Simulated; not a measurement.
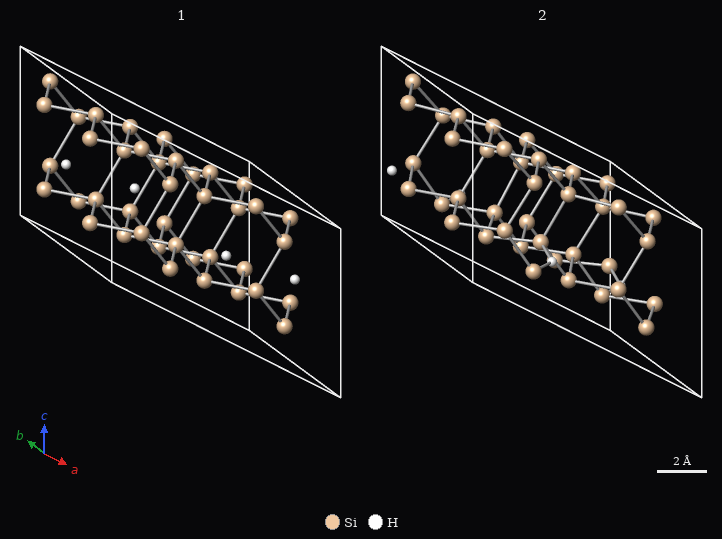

Two geometries of a defect cell of composition Si16H (cell charge +1), drawn at one scale. One is the start of a relaxation, the other its converged end. A ball-and-stick model of the conventional cell (2 times the calculation's cell) (origin shifted), seen from a free direction. Lengths and directions refer to the drawn axes.

Level of theory: DFT PBE, scalar-relativistic, plane waves, PAW. Settings: plane-wave cutoff 420 eV; k-point mesh 2 × 2 × 2; occupations gaussian; smearing width 0.05 eV; no spin polarisation; atoms relaxed in a fixed cell; force threshold 0.03 eV/Å; at most 60 steps.

> Which one is relaxed?

Structure 2 is the relaxed one. It is an interstitial H in diamond Si. The run was meant to prepare an end point of a later path (interstitial hop) calculation, from a guessed geometry; whether the relaxed structure still is that end point isn't judged here. Over 12 geometry steps the energy falls by 1.117 eV per cell of the calculation. Largest force component: 0.31 eV/Å at the start, 0.026 eV/Å at the end. The largest move is that of the H atom, 1.48 Å roughly along [−2 1 −2]. By element the largest moves are H 1.48 Å, Si 0.34 Å. The lattice vectors keep their values. Some distances before and after: H–Si 2.666 → 1.606 Å, H–Si 2.313 → 1.607 Å, Si–Si 2.351 → 2.939 Å, Si–Si 2.351 → 2.320 Å. New near contacts form: H–Si (2.31 → 1.61 Å), H–Si (2.67 → 1.61 Å). Among the angles between lasting bonds that change: Si–Si–Si 109.5° → 95.4°, Si–Si–Si 109.5° → 96.5°, Si–Si–Si 109.5° → 98.8°. Cost: 78 s on 1 thread of Intel(R) Xeon(R) Platinum 8259CL CPU @ 2.50GHz (Skylake/Cascade Lake), on a shared host, peak memory 0.63 GiB.

Limits of the set-up: the periodic images lie only 7.7 Å apart, so the values are limited by the cell's size; the cell is charged, on a uniform background, and energies carry no finite-size correction.
